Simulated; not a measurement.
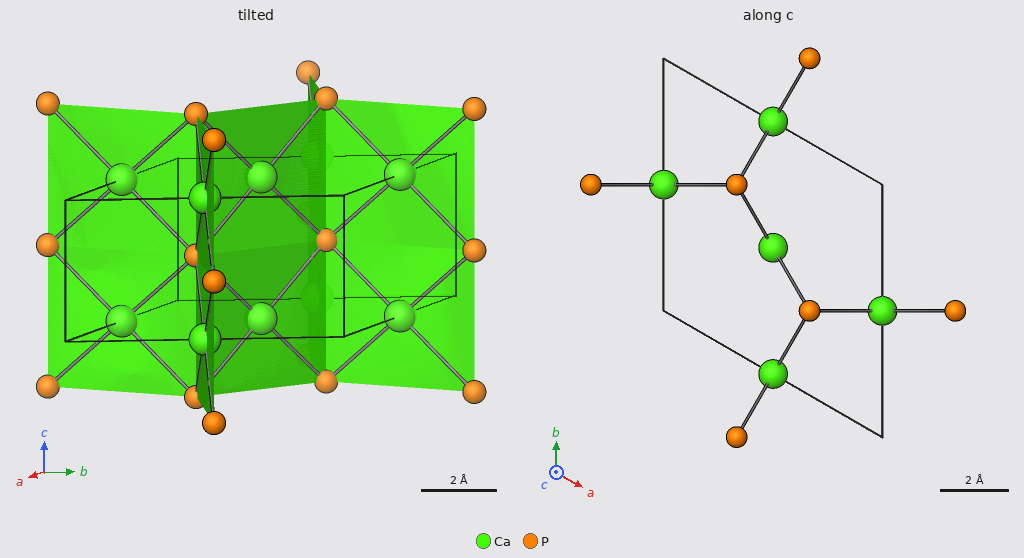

Crystal structure, polyhedral style, seen slightly off an axis and along the c axis. The conventional unit cell is drawn as a box. A few atoms beyond the faces are included. Cell: a = 7.48 Å, b = 7.48 Å, c = 3.83 Å, α = 90.00°, β = 90.00°, γ = 120.00°.

Source of the structure: a structure type filled with these elements by a generator (whether the compound takes this form wasn't checked). Earlier steps of the study may have refined or changed the cell and positions. It went into a calculation with the program.

Q: What can be read from this drawing?

A: This is Ca$_{3}$P$_{2}$. Space group P6/mmm (No. 191), lattice primitive hexagonal. Atoms per cell: 5 (3 Ca, 2 P). The polyhedra are CaP4 squares; they share corners and edges. Ca is linked to four P in a distorted square planar arrangement at about 2.9 Å. P bonds to six Ca in a trigonal prismatic arrangement at about 2.9 Å. The bonds build a three-dimensional framework.

Method used: unnamed code, DFT PBE, scalar-relativistic, plane waves, PAW. It ran with plane waves up to 420 eV, 6×6×10 k-points, Gaussian smearing of 0.1 eV, no spin polarisation.

Q: What is the band gap, if any?

A: No gap: in this calculation bands cross the Fermi level.

Q: List the Bader charges.

A: Ca +1.36 e; P -2.05 e.

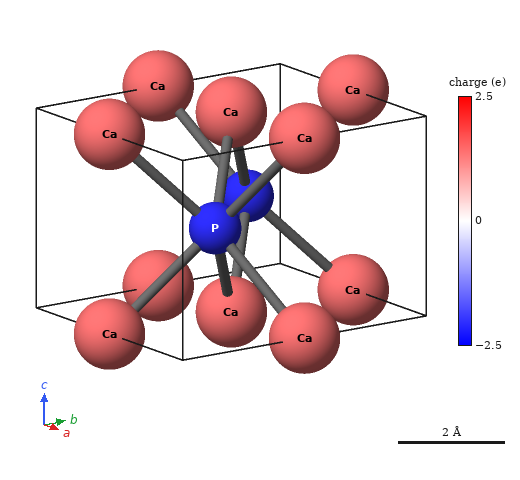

The atoms coloured by those charges. The run's cell of 5 atoms is drawn.

Q: Is this an equilibrium geometry for the method given?

A: Yes. All forces vanish to within 0.01 eV/Å. The pressure is 0.0 GPa, close to zero.

Cost: the PBE single point behind this (5 atoms in its input) took 63 s of wall time on one thread of Arm Neoverse V2, with a peak memory of 0.66 GiB. The command was `dft run input.yaml --threads 1 --pin off --max-ram 2560MiB --backend cpu --events-out ev --progress --plain --runs-dir out`. The host was shared, so the time is rough. The program was a development build.
